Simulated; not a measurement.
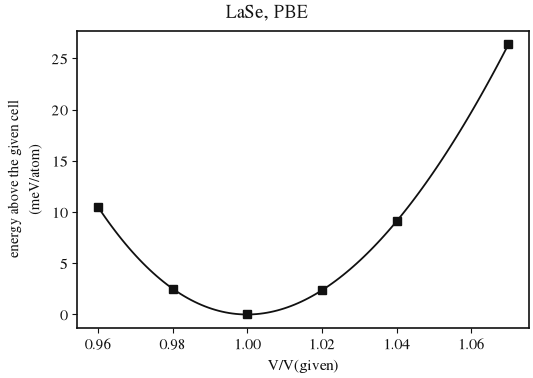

The plot gives the computed energy above the given cell against V/V(given) for LaSe, space group Fm-3m (No. 225) (cell built by us, not taken from a database).

The given structure:
```cif
data_structure
_symmetry_space_group_name_H-M 'P 1'
_symmetry_Int_Tables_number 1
_cell_length_a 4.3175
_cell_length_b 4.3175
_cell_length_c 4.3175
_cell_angle_alpha 60.000
_cell_angle_beta 60.000
_cell_angle_gamma 60.000
_cell_volume 56.91
loop_
_atom_site_label
_atom_site_type_symbol
_atom_site_fract_x
_atom_site_fract_y
_atom_site_fract_z
_atom_site_occupancy
La1 La 0.50000 0.50000 0.50000 1
Se1 Se 0.00000 0.00000 0.00000 1
```

Method: plane-wave density functional theory, PAW datasets, Gaussian smearing 0.05 eV: equation of state, the given cell scaled in volume with shape and atoms relaxed at each volume (as far as symmetry leaves them free); third-order Birch-Murnaghan fit. Level: PBE, spin-orbit.

- PAW set: soft_2
- wave cutoff: 420 eV
- k mesh: 10×10×10

V(given) is 28.46 Å³/atom.

This calculation gives: equilibrium volume 28.45 Å³/atom and bulk modulus 68.7 GPa.

Now Se is replaced by As on all its sites, which gives LaAs in the same structure. Predict the effect.

The equilibrium volume rises from 28.45 to 29.69 Å³/atom (+4.4 %) and the bulk modulus falls from 68.7 to 64.6 GPa (−6.0 %).

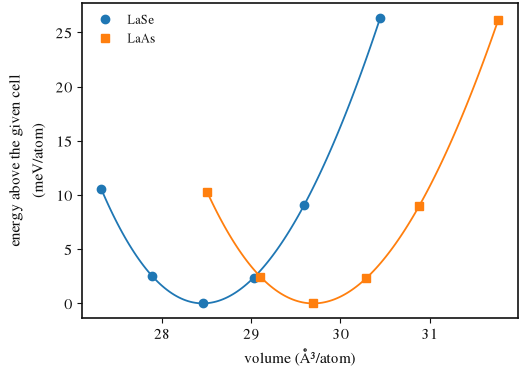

The two results together.

V0 and the bulk modulus come from third-order Birch–Murnaghan fits.

Cost: 12 of the runs behind this (inputs of 2 atoms) needed 9.2 to 43 s of wall time each (median 11 s), on 4 threads of AMD EPYC (Zen 3). Launch command: `dft run input.yaml --threads 4 --pin off --max-ram 8192MiB --backend cpu --events-out ev --progress --plain --runs-dir out`. The hosts were shared, so the times are rough. The program was a development build.
